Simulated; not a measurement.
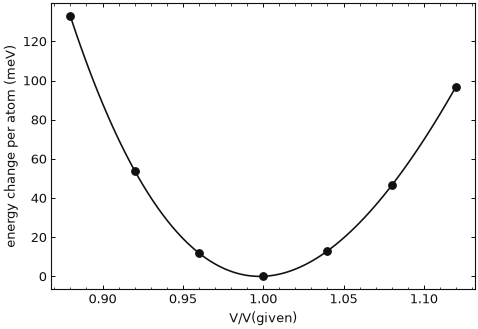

The plot gives the computed energy change per atom against V/V(given).

How it was computed, with an electronic-structure code: plane-wave DFT, scalar-relativistic PAW made under PBE with cores redone for the functional, no dispersion; the given relaxed cell is scaled uniformly, energy at zero smearing counts from the unscaled cell, pressure at the given Fermi-Dirac smearing is positive in compression. Level: PBEsol, no spin polarisation.

For which of these solids was it computed?
A. V, P6_3/mmc (No. 194), 13.3 Å³/atom
B. Cs, Fd-3m (No. 227), 169.2 Å³/atom
C. Rh, P6_3/mmc (No. 194), 13.6 Å³/atom

A, V: energy change per atom from 0 meV to 133 meV, V0 13.31 Å³/atom, B0 187 GPa. The others give: Cs, energy change per atom from 0.00 meV to 8.67 meV, V0 172 Å³/atom, B0 0.758 GPa; Rh, energy change per atom from 0 meV to 224 meV, V0 13.55 Å³/atom, B0 293 GPa.

Time and hardware: 21 timed runs behind this (PBEsol equation of state; inputs of 2 atoms) took 1.8 to 6.2 s of wall time each (median 2.6 s), on 2 threads of Arm Neoverse V1 (where recorded). Some hosts were shared, and the program was a development build.
